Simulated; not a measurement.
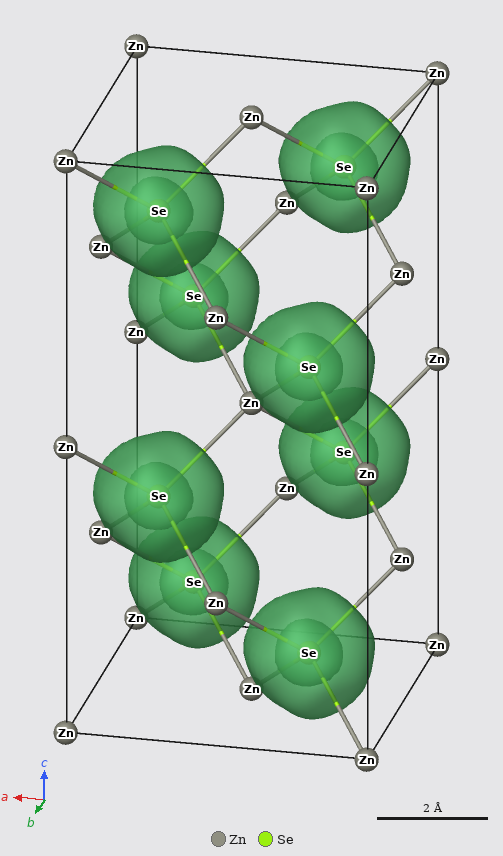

*ZnSe. Isosurface of the ELF at 0.7 (green), seen at an oblique angle. Core shells and regions of very low density are left out. Sticks mark near contacts.*

Space group F-43m (the run itself found P1); a cell that goes back to a database of computed crystals (as listed there, or changed since), not necessarily the ambient phase; started from the FeSi-198 prototype, which need not be the ambient phase; changed on purpose from its base cell (shaken).

The calculation used an electronic-structure code, DFT, PBEsol, plane waves, PAW.

> Describe the localisation domains.

The surface consists of eight regions wrapped around Se (the valence shell of each), counted in one cell of 16 atoms. Any copies at cell faces, edges or corners count once. Profiles from the grid: Zn–Se (2.44 Å): the ELF is about 0.60 at the midpoint.

Time and hardware: the PBEsol relaxation behind this (16 atoms in its input) needed 13 s (wall time) on one NVIDIA H100 GPU, with 2 threads of AMD EPYC 7R13 (Zen 3). The host was shared, and the program was a development build.
